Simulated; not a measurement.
This input was run:

```
crystal:
  lattice:
    - [2.39413377, 2.39413377, 0.0]
    - [-2.39413377, 2.39413377, 0.0]
    - [0.0, 0.0, 4.78826754]
  atoms:
    - { symbol: Ti, position: [0.0, 0.0, 0.0], spin: 2.0 }
    - { symbol: Ti, position: [0.5, 0.5, 0.5], spin: -2.0 }
    - { symbol: O, position: [0.5, 0.0, 0.25] }
    - { symbol: O, position: [0.0, 0.5, 0.75] }
kpoints:
  mp_grid: { grid: [7, 7, 5], shift: [0, 0, 0] }
magnetization:
  spin_polarized: true
scf:
  occupations: { method: fermi_dirac }
  lower_state_search: "off"
  max_iter: 200
hamiltonian:
  pseudopotentials: { kind: paw }
  xc: pbe
  hubbard:
    projectors: all-electron-ortho-atomic
    sites: [{ species: Ti, l: d, u_eff: 4.12 }]
basis:
  ecutwfc: 420
  fft_grid_basis: typed
output:
  forces: true
  stress: true
  eigenvalues: true
  bader: true
  populations: true
  elf: true
  write_potential: true
  volumetric_format: npy
  dos:
    e_range: [-12, 8]
    de: 0.05
    projected: { site_lists: { O: [O], Ti: [Ti] } }
checkpoint:
  read: saved_state
```

How will the Ti d shell be filled?

Counting eigenvalues over 0.6 as filled, Ti (atom A) has 2 filled d states (d²), 2 up and 0 down; the eigenvalues sum to 2.7; Ti (atom B) has 2 filled d states (d²), 0 up and 2 down; the eigenvalues sum to 2.7. The small eigenvalues come from mixing with neighbours' orbitals.

This magnetic state lies 27 meV an atom above the lowest one found. The structure was built from a prototype or by substitution, so it need not be a known phase. The cell is at 15 GPa in this functional.

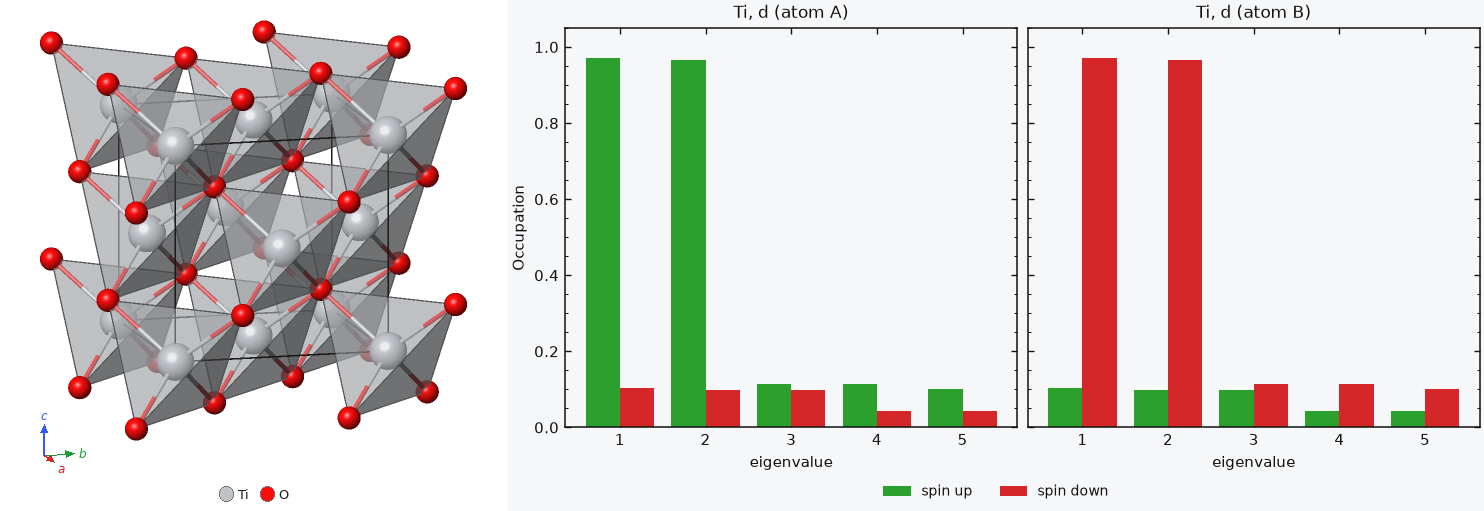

Eigenvalues of the local occupation matrix of the d shell, one panel for each unlike atom (Löwdin-orthogonalised atomic projectors). The structure is drawn too.

Simulated data, not a measurement (program: the program).

Time and hardware: the run behind this (4 atoms in its input) took 40 s of wall time on one thread (processor not recorded). The program was a development build.
